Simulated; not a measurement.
```yaml
crystal:
  lattice:
    - [5.18802, -5.04080, -0.03600]
    - [0.05381, 5.05870, -5.24008]
    - [0.20047, 5.27727, 5.45862]
  atoms:
    - { symbol: Zr, position: [0.97036, 0.46329, 0.98471] }
    - { symbol: Zr, position: [0.50120, 0.00068, 0.52736] }
    - { symbol: Zr, position: [0.02189, 0.02232, 0.05525] }
    - { symbol: Zr, position: [0.02556, 0.51465, 0.55385] }
    - { symbol: Zr, position: [0.49149, 0.99705, 0.97388] }
    - { symbol: Zr, position: [0.48945, 0.51000, 0.01973] }
    - { symbol: Zr, position: [0.00923, 0.98776, 0.52665] }
    - { symbol: O, position: [0.20842, 0.06544, 0.36682] }
    - { symbol: O, position: [0.91276, 0.71073, 0.94863] }
    - { symbol: O, position: [0.75588, 0.09863, 0.88032] }
    - { symbol: O, position: [0.14413, 0.60215, 0.31986] }
    - { symbol: O, position: [0.16143, 0.02315, 0.86052] }
    - { symbol: O, position: [0.79299, 0.61496, 0.35556] }
    - { symbol: O, position: [0.77534, 0.18408, 0.31291] }
    - { symbol: O, position: [0.23734, 0.65167, 0.89936] }
    - { symbol: O, position: [0.61840, 0.33092, 0.96809] }
    - { symbol: O, position: [0.26955, 0.87256, 0.64525] }
    - { symbol: O, position: [0.20719, 0.34232, 0.66924] }
    - { symbol: O, position: [0.71181, 0.84745, 0.09908] }
    - { symbol: O, position: [0.77213, 0.33746, 0.63989] }
    - { symbol: O, position: [0.51414, 0.07519, 0.25385] }
    - { symbol: O, position: [0.24248, 0.37024, 0.10578] }
    - { symbol: O, position: [0.69296, 0.88249, 0.51392] }
```

Space group P1; a generated structure, not necessarily the stable one.

Level of theory: DFT PBE, scalar-relativistic, plane waves, PAW.

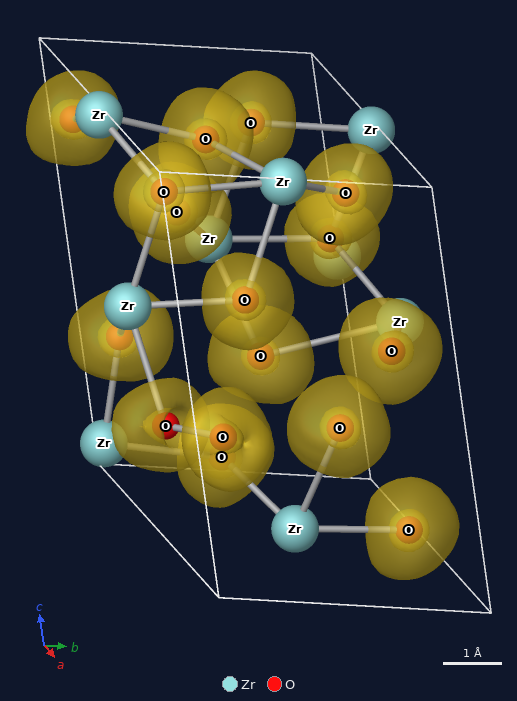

Zr$_{7}$O$_{16}$. Isosurface of the electron localisation function at 0.7 (yellow), seen slightly off an axis. Core shells and regions of very low density are left out. Sticks mark near contacts.

Core electrons are frozen (PAW), and the valence fields are smoothed inside the atomic spheres.

### Where are the electrons localised?

The ELF exceeds this value in 16 regions wrapped around O (the valence shell of each), counted in one cell of 23 atoms. Regions shared between cells count once.

Values along some short contacts:
O–O (1.47 Å): the ELF peaks at about 0.70 between the atoms. Zr–O (1.98 Å): the ELF peaks at about 0.80 in the valence shell of O, 0.6 Å from its nucleus, and drops to about 0.25 between the two atoms; no localised pair shows between them.

The PBE single point behind this (23 atoms in its input) needed 2.7 min of wall time on 4 threads of Intel Xeon Platinum 8259CL (Skylake/Cascade Lake), with a peak memory of 2.2 GiB. The command was `dft run input.yaml --threads 4 --pin off --max-ram 9216MiB --backend cpu --events-out ev --progress --plain --runs-dir out`. The host was shared, and the program was a development build.
